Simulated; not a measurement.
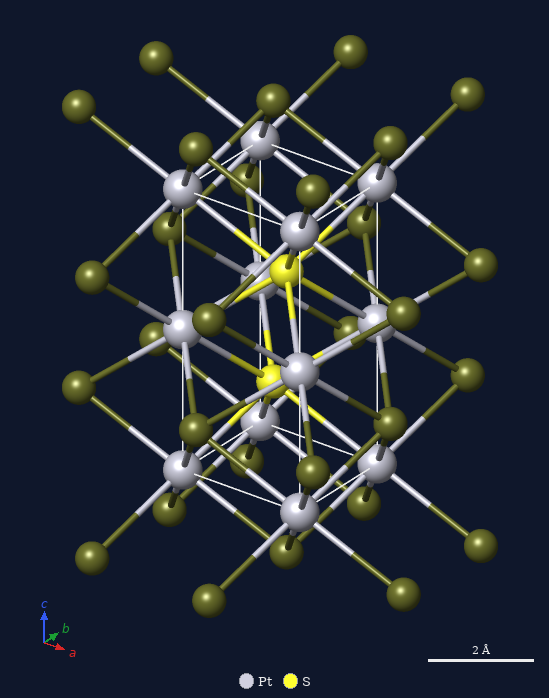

Shown here is a ball-and-stick view of the crystal, taken slightly off an axis. Lines trace the edges of the conventional unit cell. Atoms just outside the outline that bond to atoms inside are added, in fainter colours.

PtS, nickel arsenide (NiAs) type, space group P6_3/mmc (No. 194), a = 3.739 Å, b = 3.739 Å, c = 5.571 Å, α = 90.00°, β = 90.00°, γ = 120.00°. The model was built from a structure type filled with these elements by a generator (whether the compound takes this form wasn't checked). Earlier steps of the study, as a rule a relaxation of our own, may have changed the cell and positions, so they can lie some per cent off the listed ones. It was run through an electronic-structure code as a DFT input.

This one geometry was computed with an electronic-structure code (DFT, plane waves, PAW) at four levels of theory: PBE with spin-orbit coupling, PBEsol, r2SCAN and LDA.

> Which level gives the highest pressure at this volume, and what does that say about its equilibrium volume?

Highest: PBE with spin-orbit coupling (0.3 GPa), which points to the largest equilibrium volume. Lowest, with the smallest volume: LDA (-9.6 GPa). Levels within 0.5 GPa of each other can't be told apart.

> How does the band gap change with the level of theory?

All levels give a metal.

> Collect the results in a table.

| level | cutoff (eV) | k-mesh of the run's cell | gap (eV) | pressure (GPa) | absolute moment (μB/atom) |
| --- | --- | --- | --- | --- | --- |
| PBE with spin-orbit coupling | 420 | 10×10×6 | metal | 0.3 | 0.00 |
| PBEsol | 420 | 10×10×6 | metal | -6.6 | 0.00 |
| r2SCAN | 500 | 10×10×6 | metal | -2.7 | 0.00 |
| LDA | 420 | 10×10×6 | metal | -9.6 | 0.00 |

Gaps are taken on the k-mesh, the band path or extra points of each run.

Wall time of the runs with 4 atoms in the input: LDA single point, 1.9 s; PBEsol single point, 2 s; r2SCAN single point, 10 s; PBE single point with spin-orbit coupling, 19 s. They ran on 2 threads of AMD EPYC 9R45 (Zen 5). Launch command: `dft run input.yaml --threads 2 --pin off --max-ram 2662MiB --backend cpu --events-out ev --progress --plain --runs-dir out`. Each time covers all that its run computed. The hosts were shared, and the program was a development build.
